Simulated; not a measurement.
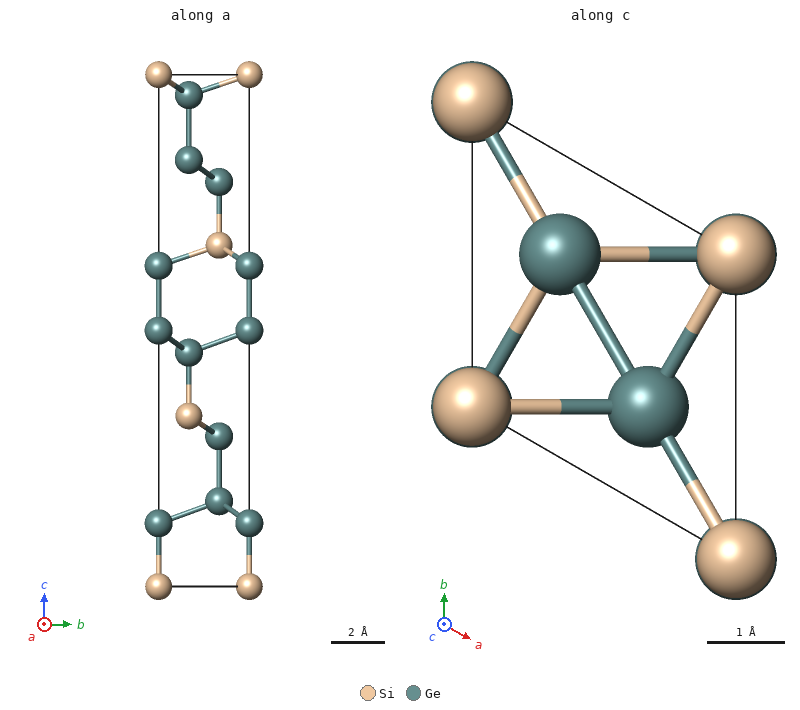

Crystal structure, ball-and-stick style, seen along the a axis and along the c axis. The parallelepiped is the conventional unit cell.

SiGe₃, space group R3m (No. 160), a = 3.97 Å, b = 3.97 Å, c = 19.40 Å, α = 90.00°, β = 90.00°, γ = 120.00°.

Electronic-structure method: unnamed code, G0W0 on LDA, plane waves, PAW. Parameters: a 420 eV plane-wave basis, k-points about 0.46 Å⁻¹ apart, no spin polarisation.

> Predict the gap.

A semiconductor with a GW gap of 0.77 eV on the k-mesh; by the Kohn–Sham levels that the GW step starts from, with a gap of 0.23 eV, direct.

Its origin is a structure type filled with these elements by a generator (whether the compound takes this form wasn't checked). Earlier steps of the study may have refined or changed the cell and positions. A calculation with the program used it as input.

Timing: the run behind this (4 atoms in its input) took 9.6 min of wall time on 2 threads of Arm Neoverse V1, with a peak memory of 1 GiB. The host was shared with other jobs. The program was a development build.
